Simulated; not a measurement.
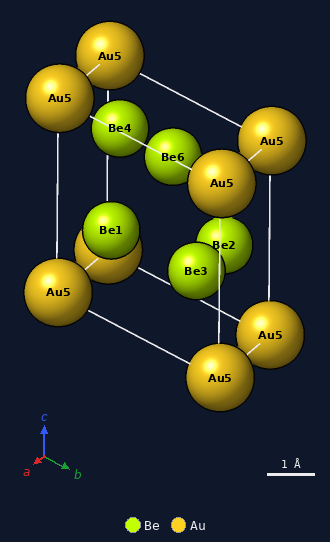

Fig. 1: The structure (spheres-only view of the cell of the calculation, set on other vectors, seen slightly off an axis; atoms are numbered from 1 in the order of the input).

Run report: Be5Au, density-of-states calculation

Be5Au (P1, 6 atoms in the cell), computed with DFT with r2SCAN, PAW plane waves, no spin polarisation.

The structure is a generated one, with these elements put on the sites of a known structure type; it need not be a known phase. Figures and captions count atoms from 1; the log counts them from 0 in places.

## What the program printed
```
Engine: dft, aarch64-unknown-linux-gnu
Pseudopotentials: kind: paw
Pseudopotential: Be, paw, valence charge 2, recommended cutoff 500 eV (meta_gga), Be.paw
Pseudopotential: Au, paw, valence charge 19, recommended cutoff 500 eV (meta_gga), Au.paw
Functional definition: r2SCAN
  parameter k0 = 0.174
  parameter k1 = 0.065
  parameter a1 = 4.9479
  exchange = r2scan_x(k0 = k0, k1 = k1, a1 = a1)
  correlation = r2scan_c
Crystal: 6 atoms, lattice volume = 56.036 Å³
Basis set: ecut = 500 eV, 1421 PW (Γ), exchange–correlation on 128×128×128 points (64 copies of the dense FFT grid, shifted against one another)
Bands: 21, of which v1, the nominal top of the filled ones, is band 15 counted from 1 (14 counted from 0)
Symmetry: 1 space group operations
Space group: P1 (ITA 1), of the structure as read, at distance tolerance 3.8e-5 Å
k-points: 63 of 125 (time reversal used)
Non-local potential: Be, projectors of the file, l = 0: 2, l = 1: 2, l = 2: 1
Non-local potential: Au, projectors of the file, l = 0: 3, l = 1: 2, l = 2: 2, l = 3: 1
PAW form: soft (Blöchl's): semilocal exchange-correlation on the pseudo side does not see the compensation charge
PAW frozen core: Be, regenerated for the run's functional (the file was generated under x = pbe(κ = 0.804, μ = 0.2195149727645171), c = pbe(β = 0.06672455060314922))
PAW frozen core: Au, regenerated for the run's functional (the file was generated under x = pbe(κ = 0.804, μ = 0.2195149727645171), c = pbe(β = 0.06672455060314922))
PAW one-centre angular grid: Be, 302 points (default); XC on 255 of its mesh's 2635 points in the sphere
PAW one-centre angular grid: Au, 590 points (default); XC on 160 Gauss nodes
Initial density: read from a saved state, or passed on in memory by an earlier SCF of this step, an earlier step, the calling program or the single point that the run made first
Initial wavefunctions: pseudopotential atomic-orbital guess
Functional: x = r2scan, c = r2scan; τ floored in thin density (d = 2e-4 eV/Å³)
iter 1 solved again at ethr=1.15e-6 eV; its pass at ethr=3.10e-3 eV (dr2=3.35e-4 eV) is discarded
SCF iter   1: F=-13630.483778 eV  HF=-13630.483231 eV  |F-HF|=5.48e-4  |Δ(HF+E_count)|=         —  Δρ=1.23e-3  dr2=3.17e-4  dr2_τ=8.42e-4  ethr=1.15e-6  ⟨swp⟩=2.8  Hψ=9634  notcnv=0
preconditioner: auto → Kerker (q_TF=auto, 2.445 Å⁻¹)  [metal: Δε(μ)=0.063 eV  Ē_g=10.832 eV  σ=0.148 eV  W_gap=0.23  n_scr=14 (ndim 8)  ℏωp=22.7 eV  f_vac=0.000  D(μ)=0.84/eV (n_scr^D=0)]
SCF iter   2: F=-13630.483888 eV  HF=-13630.483847 eV  |F-HF|=4.10e-5  |Δ(HF+E_count)|=   6.16e-4  Δρ=6.84e-4  dr2=1.18e-4  dr2_τ=4.14e-5  ethr=1.09e-6  ⟨swp⟩=2.5  Hψ=2346  notcnv=0
SCF iter   3: F=-13630.483924 eV  HF=-13630.483925 eV  |F-HF|=7.36e-7  |Δ(HF+E_count)|=   7.77e-5  Δρ=8.22e-5  dr2=3.53e-6  dr2_τ=1.17e-6  ethr=4.08e-7  ⟨swp⟩=2.7  Hψ=2439  notcnv=0
SCF iter   4: F=-13630.483918 eV  HF=-13630.483917 eV  |F-HF|=4.06e-7  |Δ(HF+E_count)|=   7.58e-6  Δρ=4.76e-5  dr2=3.56e-7  dr2_τ=2.03e-7  ethr=1.22e-8  ⟨swp⟩=2.8  Hψ=1971  notcnv=0
SCF iter   5: F=-13630.483918 eV  HF=-13630.483918 eV  |F-HF|=8.17e-9  |Δ(HF+E_count)|=   4.76e-7  Δρ=5.07e-6  dr2=1.48e-8  dr2_τ=2.23e-9  ethr=3.45e-10  ⟨swp⟩=8.9  Hψ=8336  notcnv=0
SCF 1 converged in 5 iterations: F = -13630.483918 eV  dr2 = 1.48e-8
  greatest PAW one-centre occupation: 1.003 electrons in one spin orbital (limit 2), on the Au atom at site 4 (counted from 0), in its partial waves of l = 0
SCF converged after 5 iterations
Free energy (F): -13630.483918 eV
Harris-Foulkes:  -13630.483918 eV  (|F-HF|=8.17e-9)
Internal energy: -13630.474795 eV  (E = F + TS)
E sigma→0 (E₀):  -13630.479357 eV
Entropy (-TS):   -0.009122 eV (-1.520 meV/atom)
Fermi energy:    12.900463 eV
--- Per-component energies (eV) ---
  E_band       = -345.645238
  E_kinetic    = 706.728973
  E_local      = -2781.397530  (includes V_loc(G=0)·N_el)
  E_nonlocal   = 91.786239
  E_hartree    = 1205.034294
  E_xc         = -314.631833
  E_vxc        = -422.441442  (∫ρ·V_xc dr)
  E_paw        = -10032.388545  (= ΣΔE_a)
  E_vpaw       = -376.833525  (= ΣTr[D̂ρ^β])
  E_aug_tail   = 0.000776  (compensation charges beyond the density's cutoff)
  E_vtau       = 26.435348  (kinetic-family band-sum trace: ∫τ·v_τ [+ j·A + Jᵃ·Aᵃ] dr)
  E_ewald      = -2505.370710
  E_core_change = -0.236459  (= ΣΔE_core)
  E_smearing   = -0.009122  (= −TS)
  E_closure    = 0.000000  (closes the sum)
  Σ components = -13630.483918   (vs F -13630.483918, Δ=0.00e0)
--- Forces (eV/Å), atoms counted from 1 ---
  atom   1  Be    -0.81417555     0.71018445    -0.57958134
  atom   2  Be     0.58839661    -0.56179954    -0.35637751
  atom   3  Be    -0.48463816     0.31398790    -0.34651188
  atom   4  Be     0.43449046    -0.33539552     0.99526011
  atom   5  Au     0.31810895    -0.37496391     0.18019419
  atom   6  Be    -0.04220196     0.24799695     0.10700790
  max |Σ_I F_I| component: 1.96e-5 eV/Å
--- Stress (GPa, compression-positive) ---
       10.140272       1.207545      -2.600294
        1.207546      -2.281279      -0.687574
       -2.600294      -0.687574       1.568104
  P = ⅓ Tr σ = 3.1424 GPa (31.424 kbar)
--- Band table (eV; the first three rows and the last of 63) ---
  k-point 0: bands = ["-97.3015", "-48.1217", "-48.0983", "-48.0732", "0.3487", "4.8747", "5.0030", "5.0895", "5.4726", "5.5648", "8.3472", "10.6880", "11.2240", "11.4145", "14.3835", "14.6777", "14.7217", "15.3405", "16.6137", "17.0574", "17.7813"]
  k-point 1: bands = ["-97.3015", "-48.1218", "-48.0986", "-48.0732", "0.6762", "4.7557", "5.0337", "5.1776", "5.4715", "5.5936", "8.1829", "9.8397", "10.3110", "11.4120", "13.0578", "15.0782", "15.3782", "16.2074", "16.8266", "17.3134", "18.2694"]
  k-point 2: bands = ["-97.3015", "-48.1220", "-48.0991", "-48.0734", "1.8350", "4.1615", "4.9726", "5.1327", "5.8393", "5.9102", "6.5718", "8.9994", "9.5674", "10.4490", "13.2633", "14.3409", "15.2524", "16.2845", "18.3243", "18.7802", "20.7039"]
  k-point 62: bands = ["-97.3015", "-48.1222", "-48.0988", "-48.0737", "2.7286", "3.5825", "4.8368", "5.1572", "5.7438", "6.0646", "6.2378", "8.7147", "9.2187", "9.7657", "13.7366", "14.4717", "16.0082", "16.4611", "18.2891", "19.6413", "20.4924"]
--- Löwdin populations: 6 sites ---
  site symbol       q [e]
     0     Be      1.2136
     1     Be      1.2126
     2     Be      1.2178
     3     Be      1.2156
     4     Au     19.0747
     5     Be      1.1535
  spilling = 0.134903 (of n_electrons = 29.000000)
```

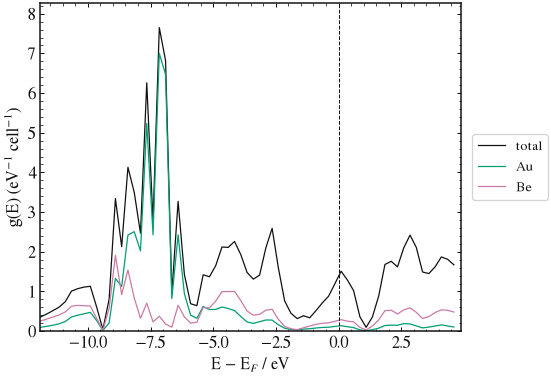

Fig. 2: Density of states (projected on Löwdin-orthogonalised atomic shells), with energies from the Fermi level. There are states at the Fermi level: a metal at this level of theory.

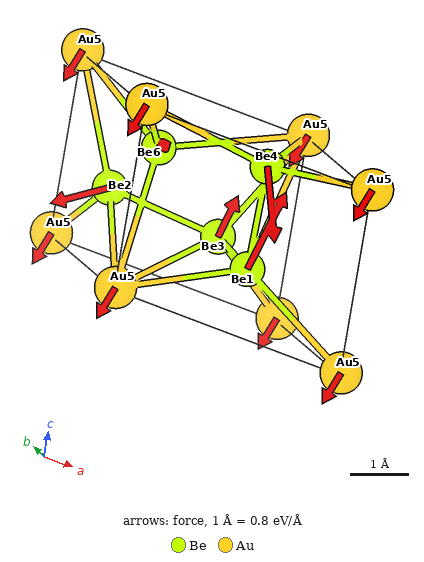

Fig. 3: Forces on the atoms as red arrows (ball-and-stick view of the cell of the calculation, set on other vectors, seen slightly off an axis; atoms are numbered from 1 in the order of the input). The largest act on Be1 (1.23 eV/Å); Be4 (1.14 eV/Å); Be2 (0.89 eV/Å); Be3 (0.67 eV/Å), among others. The geometry is not a stationary point of this energy.

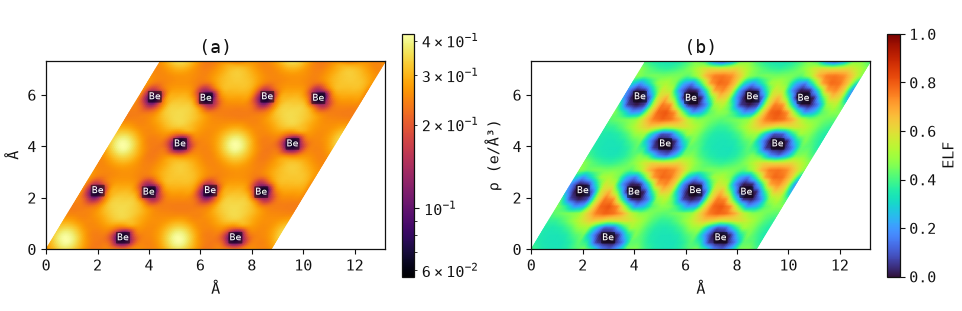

Fig. 4: (a) valence pseudo-density; (b) electron localisation function on the plane of lattice vectors 1 and 3 of the input at fractional height 0.641 along vector 2, 2 × 2 cells, interpolated from points about 0.3 Å apart. The plane passes within 0.2 Å of Be sites. The density in this plane falls to 0.057 e/Å³ at its lowest. The fields are smooth PAW fields, not the true ones close to the nuclei.

This output came from the following input.

## Input
```yaml
crystal:
  lattice:
    - [0.00945081, 3.10693663, 3.07877248]
    - [2.97660435, 0.01177546, 3.07644784]
    - [2.9565369, 3.08454453, 0.03184291]
  atoms:
    - { symbol: Be, position: [0.604409, 0.66716, 0.607297] }
    - { symbol: Be, position: [0.142468, 0.602846, 0.623068] }
    - { symbol: Be, position: [0.621375, 0.640618, 0.12126] }
    - { symbol: Be, position: [0.632329, 0.111761, 0.636284] }
    - { symbol: Au, position: [0.007331, 0.986453, 0.004403] }
    - { symbol: Be, position: [0.228363, 0.256418, 0.24463] }
kpoints:
  mp_grid: { grid: [5, 5, 5], shift: [0.0, 0.5, 0.0] }
magnetization:
  spin_polarized: false
scf:
  occupations: { method: gaussian, width: 0.1477 }
  lower_state_search: "off"
  max_iter: 200
hamiltonian:
  pseudopotentials: { kind: paw }
  xc: r2scan
basis:
  ecutwfc: 500
  fft_grid_basis: typed
output:
  forces: true
  stress: true
  eigenvalues: true
  populations: true
  elf: true
  write_potential: true
  volumetric_format: npy
  dos:
    e_range: [-12, 8]
    de: 0.05
    projected: { site_lists: { Au: [Au], Be: [Be] } }
checkpoint:
  read: saved_state
```

Launch command:
```bash
dft run input.yaml --threads 1 --pin off --max-ram 2560MiB --backend cpu --events-out ev --progress --plain --runs-dir out
```

## Summary

```csv
quantity,value
outcome,converged
space group (tolerance 0.01 Å),P1 (1)
electrons treated,29
free energy,−13630.4839 eV
Fermi energy,12.900 eV
pressure,3.14 GPa
electronic character,metal
largest force (length of the vector),1.226 eV/Å
hardware,"1 thread of Arm Neoverse V1, 24 GiB of memory available, shared host"
wall time,28 s
peak memory,0.5 GiB
```

## Remarks

Spin–orbit coupling is left out, which matters for Au.
